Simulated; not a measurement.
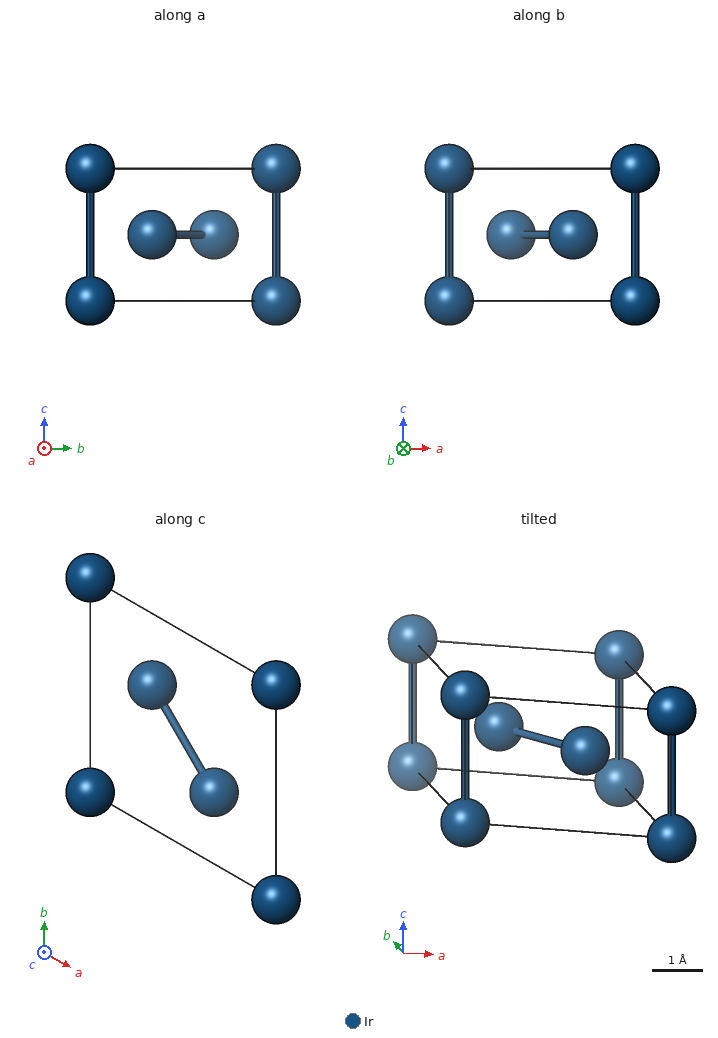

We look at a ball-and-stick model of the crystal along the a axis, along the b axis, along the c axis and slightly off an axis. The conventional unit cell is outlined; an atom on or near a face, edge or corner is repeated at each equivalent position.

Lattice parameters: a = 4.3130 Å, b = 4.3130 Å, c = 2.6583 Å, α = 90.000°, β = 90.000°, γ = 120.000°.

Question: Transcribe the picture into a CIF in P1 with every atom of the cell.

Answer:
```cif
data_structure
_symmetry_space_group_name_H-M 'P 1'
_symmetry_Int_Tables_number 1
_cell_length_a 4.3130
_cell_length_b 4.3130
_cell_length_c 2.6583
_cell_angle_alpha 90.000
_cell_angle_beta 90.000
_cell_angle_gamma 120.000
_cell_volume 42.82
loop_
_atom_site_label
_atom_site_type_symbol
_atom_site_fract_x
_atom_site_fract_y
_atom_site_fract_z
_atom_site_occupancy
Ir1 Ir 0.0000 0.0000 0.0000 1
Ir2 Ir 0.3333 0.6667 0.5000 1
Ir3 Ir 0.6667 0.3333 0.5000 1
```

It goes back to a structure type filled with this element by a generator (whether the element takes this form wasn't checked). Earlier steps of the study may have refined or changed the cell and positions. The program was used for an electronic-structure calculation on it.

Run time: the run behind this (3 atoms in its input) took 2.6 s of wall time on 2 threads (processor not recorded). The program was a development build.
